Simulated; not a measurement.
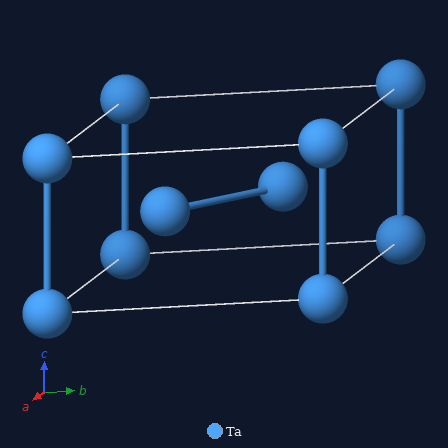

System: Ta, space group P6/mmm (No. 191). The picture shows the conventional cell.

The given structure:
```
Ta
1.0
     4.92154    0.00000    0.00000
    -2.46077    4.26218    0.00000
     0.00000    0.00000    2.75411
Ta
3
Direct
  0.00000 0.00000 0.00000
  0.33333 0.66667 0.50000
  0.66667 0.33333 0.50000
```

One of the inputs:
```
crystal:
  lattice:
    - [4.8550206474, 0.0, 0.0]
    - [-2.4275103237, 4.2045712166, 0.0]
    - [0.0, 0.0, 2.7168915113]
  atoms:
    - { symbol: Ta, position: [1.0, 1.0, 0.0] }
    - { symbol: Ta, position: [0.3333333333, 0.6666666667, 0.5] }
    - { symbol: Ta, position: [0.6666666667, 0.3333333333, 0.5] }
hamiltonian:
  xc: blyp
  pseudopotentials:
    kind: paw
    paw:
      Ta: "pseudopotentials/Ta.paw"
basis:
  ecutwfc: 420
  fft_grid_basis: typed
kpoints:
  mp_grid: { grid: [8, 8, 13], shift: [0, 0, 0] }
magnetization:
  spin_polarized: false
scf:
  occupations: { method: fermi_dirac, width: 0.1 }
  lower_state_search: "off"
output:
  stress: true
```

Method: plane-wave DFT, scalar-relativistic PAW made under PBE with cores redone for the functional, no dispersion; the given relaxed cell is scaled uniformly, energy at zero smearing counts from the unscaled cell, pressure at the given Fermi-Dirac smearing is positive in compression. Level: BLYP, no spin polarisation.

- wave cutoff: 420 eV
- smearing width: 0.1 eV
- k mesh: 8×8×13

V(given) is 19.26 Å³/atom.

What does the calculation give for the energy change per atom against V/V(given)? The V/V(given) takes the values 0.88, 0.92, 0.96, 1.00, 1.04, 1.08, 1.12.

A third-order Birch–Murnaghan fit gives V0 = 19.23 Å³/atom, B0 = 172 GPa and B′ = 3.9. The energy change per atom is 178 meV at V/V(given) 0.88 and 127 meV at 1.12; the lowest computed point is at V/V(given) 1.00 (0 meV), in a single well.

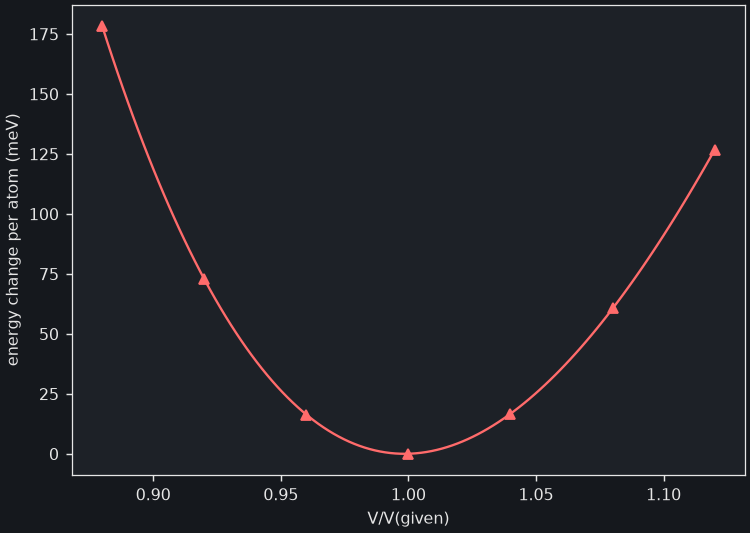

Timing: 7 timed runs behind this (BLYP equation of state; inputs of 3 atoms) took 1.1 to 1.8 s of wall time each (median 1.3 s), on 2 threads of Intel Xeon 6975P-C (Granite Rapids). The hosts were shared, and the program was a development build.
